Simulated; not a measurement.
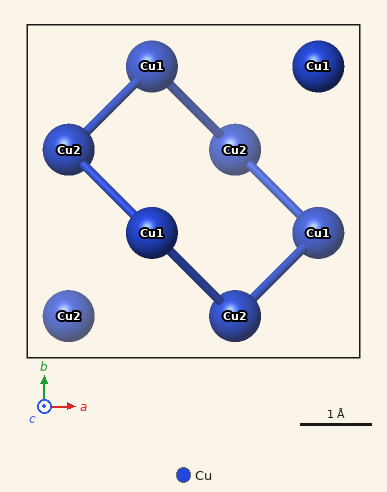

Figure 1. The input geometry of run 1 (ball-and-stick view of the cell 4 times as large as that of the calculation, set on its symmetry axes, along the c axis; atoms are numbered from 1 in the order of the input). Near neighbours in the crystal (not all of them lie inside the picture): Cu has 4 Cu at 2.06 Å.

# Cu: a changed input and its effect

System: Cu (Fd-3m, 2 atoms in the cell).
Method of run 1: DFT, PBE, all-electron LAPW, scalar-relativistic, no spin polarisation.

Its volume is 0.70 times that of the source entry. Text and figures count atoms from 1; the logs count them from 0 in places.

**Input file, run 1**
```yaml
crystal:
  lattice:
    - [0.0, 2.3766905394, 2.3766905394]
    - [2.3766905394, 0.0, 2.3766905394]
    - [2.3766905394, 2.3766905394, 0.0]
  atoms:
    - { symbol: Cu, position: [-0.125, -0.125, -0.125] }
    - { symbol: Cu, position: [0.125, 0.125, 0.125] }
kpoints:
  mp_grid: { grid: [13, 13, 13] }
scf:
  occupations: { method: fermi_dirac, width: 0.08 }
hamiltonian:
  xc: pbe
  pseudopotentials: { kind: all_electron, lapw: { basis_error: 0.001 } }
output:
  forces: true
  stress: true
  eigenvalues: true
  populations: true
```

Command:
```bash
dft run input.yaml --threads 1 --pin off --max-ram 2048MiB --backend cpu --events-out ev --progress --plain --runs-dir out
```

Hardware: 1 thread of Arm Neoverse V1, 24 GiB of memory available, shared host.

**Output, shortened to warnings, some set-up lines, iterations and results (run 1)**
```
Basis set: ecut = 485.60695047741643 eV, 645 PW (Γ), exchange–correlation at level 2
Symmetry: 48 space group operations
k-points: 84 of 2197
Initial density: superposition of atomic densities (chi_scale 0.1, normalization cell)
[...]
SCF iter   1: F=—  HF=-90066.548676 eV  |F-HF|=—  |Δ(HF+E_count)|=         —  Δρ=6.93e-2  dr2=1.06e0  ethr=2.78e-3  ⟨swp⟩=2.0  Hψ=11758  notcnv=0
SCF iter   2: F=—  HF=-90067.267578 eV  |F-HF|=—  |Δ(HF+E_count)|=   7.19e-1  Δρ=2.71e-2  dr2=1.51e-1  ethr=2.78e-3  ⟨swp⟩=3.0  Hψ=6748  notcnv=0  defer=1
SCF iter   3: F=—  HF=-90065.366675 eV  |F-HF|=—  |Δ(HF+E_count)|=    1.90e0  Δρ=7.50e-3  dr2=1.21e-2  ethr=3.19e-5  ⟨swp⟩=2.0  Hψ=10669  notcnv=0
SCF iter   4: F=—  HF=-90065.322200 eV  |F-HF|=—  |Δ(HF+E_count)|=   4.45e-2  Δρ=8.76e-3  dr2=2.39e-2  ethr=3.19e-5  ⟨swp⟩=3.0  Hψ=6733  notcnv=0
SCF iter   5: F=—  HF=-90065.319490 eV  |F-HF|=—  |Δ(HF+E_count)|=   2.71e-3  Δρ=3.02e-3  dr2=7.69e-4  ethr=3.19e-5  ⟨swp⟩=3.0  Hψ=5876  notcnv=0
SCF iter   6: F=—  HF=-90065.317616 eV  |F-HF|=—  |Δ(HF+E_count)|=   1.87e-3  Δρ=1.47e-3  dr2=2.42e-4  ethr=2.02e-6  ⟨swp⟩=2.0  Hψ=5478  notcnv=0
SCF iter   7: F=—  HF=-90065.316903 eV  |F-HF|=—  |Δ(HF+E_count)|=   7.13e-4  Δρ=3.59e-4  dr2=1.63e-5  ethr=6.36e-7  ⟨swp⟩=2.8  Hψ=5607  notcnv=0
SCF iter   8: F=—  HF=-90065.316872 eV  |F-HF|=—  |Δ(HF+E_count)|=   3.09e-5  Δρ=4.74e-5  dr2=3.16e-7  ethr=4.28e-8  ⟨swp⟩=3.0  Hψ=5616  notcnv=0
SCF iter   9: F=-90065.316872 eV  HF=-90065.316872 eV  |F-HF|=1.27e-8  |Δ(HF+E_count)|=   3.76e-7  Δρ=3.86e-6  dr2=2.17e-9  ethr=8.33e-10  ⟨swp⟩=3.0  Hψ=5728  notcnv=0
SCF 1 converged in 9 iterations: F = -90065.316872 eV  dr2 = 2.17e-9
SCF converged after 9 iterations
Free energy (F): -90065.316872 eV
Harris-Foulkes:  -90065.316872 eV  (|F-HF|=1.27e-8)
Internal energy: -90065.301109 eV  (E = F + TS)
E sigma→0 (E₀):  -90065.308990 eV
Entropy (-TS):   -0.015763 eV (-7.881 meV/atom)
Fermi energy:    14.148083 eV
--- Per-component energies (eV) ---
  E_band       = -832.507857
  E_kinetic    = 91637.048339
  E_xc         = -3683.493088
  E_electrostatic = -178018.856361  (all electrons and nuclei)
  E_smearing   = -0.015763  (= −TS)
  E_closure    = 0.000000  (closes the sum)
  E_atoms      = -90061.064913  (free atoms, spherical and without spin; not in F)
  Σ components = -90065.316872   (vs F -90065.316872, Δ=0.00e0)
  Basis errors (estimates in eV, not in F): energy 4.3e-4 per atom: plane waves 4.0e-4 (2.3e-4 summed), levels above the bands 7.7e-55, relativity 8.4e-8, radial functions 3.1e-5, core shells 2.5e-8; eigenvalues (radial functions only) 5.8e-7; not estimated: angular momenta, meshes, grids; target …
--- Forces (eV/Å), atoms counted from 1 ---
  atom   1  Cu     0.00000000     0.00000000    -0.00000000
  atom   2  Cu    -0.00000000     0.00000000    -0.00000000
  max |Σ_I F_I| component: 4.86e-17 eV/Å
--- Stress (GPa, compression-positive) ---
       47.090382       0.000000       0.000000
        0.000000      47.090382       0.000000
        0.000000       0.000000      47.090382
  P = ⅓ Tr σ = 47.0904 GPa (470.904 kbar)
--- Löwdin populations: 2 sites ---
  site symbol       q [e]
     0     Cu     28.8828
     1     Cu     28.8828
  spilling = 0.004042 (of n_electrons = 58.000000)
```

The input of run 2 differs as follows (lines with − go, lines with + come):
```diff
-  pseudopotentials: { kind: all_electron, lapw: { basis_error: 0.001 } }
+  pseudopotentials: { kind: paw }
```

How does run 2 compare with run 1?

The total energies belong to different models, so their difference says nothing on which is more stable or more accurate. The pressure goes from 47.09 to 46.90 GPa. The SCF takes 6 iterations against 9. The plane waves at Γ go from 645 to 531. On the same kind of shared host run 2 took about 0.11 times as long. The two runs start from different initial densities, which also moves the count.

**Output, shortened to warnings, some set-up lines, iterations and results (run 2)**
```
Basis set: ecut = 420 eV, 531 PW (Γ), exchange–correlation on 48×48×48 points (8 copies of the dense FFT grid, shifted against one another)
Symmetry: 48 space group operations
k-points: 84 of 2197
Initial density: superposition of atomic densities (neutral atoms: chi_scale 0, normalization atom), corrected by the library's trained network
[...]
SCF iter   1: F=—  HF=-13247.092093 eV  |F-HF|=—  |Δ(HF+E_count)|=         —  Δρ=2.94e-3  dr2=1.18e-3  ethr=1.77e-3  ⟨swp⟩=5.6  Hψ=7515  notcnv=0
SCF iter   2: F=—  HF=-13247.093770 eV  |F-HF|=—  |Δ(HF+E_count)|=   1.68e-3  Δρ=5.35e-3  dr2=3.92e-3  ethr=3.10e-6  ⟨swp⟩=2.0  Hψ=4252  notcnv=0
SCF iter   3: F=—  HF=-13247.092918 eV  |F-HF|=—  |Δ(HF+E_count)|=   8.52e-4  Δρ=2.11e-3  dr2=6.52e-4  ethr=3.10e-6  ⟨swp⟩=2.0  Hψ=3583  notcnv=0
SCF iter   4: F=—  HF=-13247.092748 eV  |F-HF|=—  |Δ(HF+E_count)|=   1.71e-4  Δρ=4.49e-4  dr2=2.90e-5  ethr=1.72e-6  ⟨swp⟩=2.0  Hψ=2673  notcnv=0
SCF iter   5: F=—  HF=-13247.092741 eV  |F-HF|=—  |Δ(HF+E_count)|=   7.07e-6  Δρ=3.35e-5  dr2=1.58e-7  ethr=7.64e-8  ⟨swp⟩=2.0  Hψ=2774  notcnv=0
SCF iter   6: F=-13247.092741 eV  HF=-13247.092741 eV  |F-HF|=3.96e-9  |Δ(HF+E_count)|=   3.92e-8  Δρ=5.70e-6  dr2=4.06e-9  ethr=2.63e-10  ⟨swp⟩=5.2  Hψ=8333  notcnv=0
SCF 1 converged in 6 iterations: F = -13247.092741 eV  dr2 = 4.06e-9
SCF converged after 6 iterations
Free energy (F): -13247.092741 eV
Harris-Foulkes:  -13247.092741 eV  (|F-HF|=3.96e-9)
Internal energy: -13247.076987 eV  (E = F + TS)
E sigma→0 (E₀):  -13247.084864 eV
Entropy (-TS):   -0.015754 eV (-7.877 meV/atom)
Fermi energy:    14.286820 eV
--- Per-component energies (eV) ---
  E_band       = -827.304175
  E_kinetic    = 605.865730
  E_local      = -9401.219254  (includes V_loc(G=0)·N_el)
  E_nonlocal   = 786.834474
  E_hartree    = 4162.232290
  E_xc         = -179.923531
  E_vxc        = -232.238580  (∫ρ·V_xc dr)
  E_paw        = -3329.893719  (= ΣΔE_a)
  E_vpaw       = -911.003728  (= ΣTr[D̂ρ^β])
  E_aug_tail   = 0.000432  (compensation charges beyond the density's cutoff)
  E_ewald      = -5890.973409
  E_smearing   = -0.015754  (= −TS)
  E_closure    = 0.000000  (closes the sum)
  Σ components = -13247.092741   (vs F -13247.092741, Δ=0.00e0)
--- Forces (eV/Å), atoms counted from 1 ---
  atom   1  Cu     0.00000000     0.00000000     0.00000000
  atom   2  Cu     0.00000000     0.00000000    -0.00000000
  max |Σ_I F_I| component: 9.25e-17 eV/Å
--- Stress (GPa, compression-positive) ---
       46.895918       0.000000       0.000000
       -0.000000      46.895918      -0.000000
        0.000000       0.000000      46.895918
  P = ⅓ Tr σ = 46.8959 GPa (468.959 kbar)
--- Löwdin populations: 2 sites ---
  site symbol       q [e]
     0     Cu     18.8761
     1     Cu     18.8761
  spilling = 0.006523 (of n_electrons = 38.000000)
```

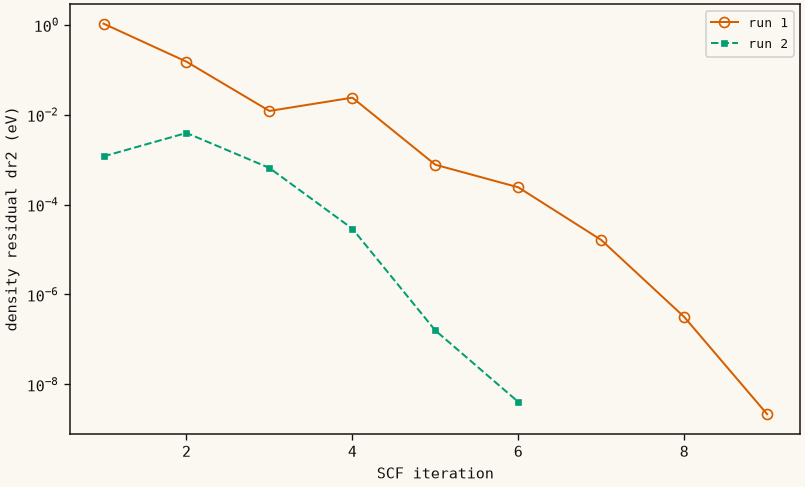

Figure 2. Convergence of the two runs: density residual dr2 against the SCF iteration. Run 1 takes 9 iterations in all, and run 2 takes 6.

**The two runs side by side**

```tsv
quantity	run 1	run 2
outcome	converged	converged
free energy per atom (eV)	−45032.6584	−6623.5464
energy per atom, smearing taken to zero (eV)	−45032.6545	−6623.5424
pressure (GPa)	47.09	46.90
largest force (eV/Å)	0.000	0.000
SCF iterations	9	6
irreducible k-points	84	84
plane waves at Γ	645	531
wall time (shared host)	28 s	3.1 s
```

For both runs: The cell is under a pressure of 47 GPa at this level, so it is not at its equilibrium volume.
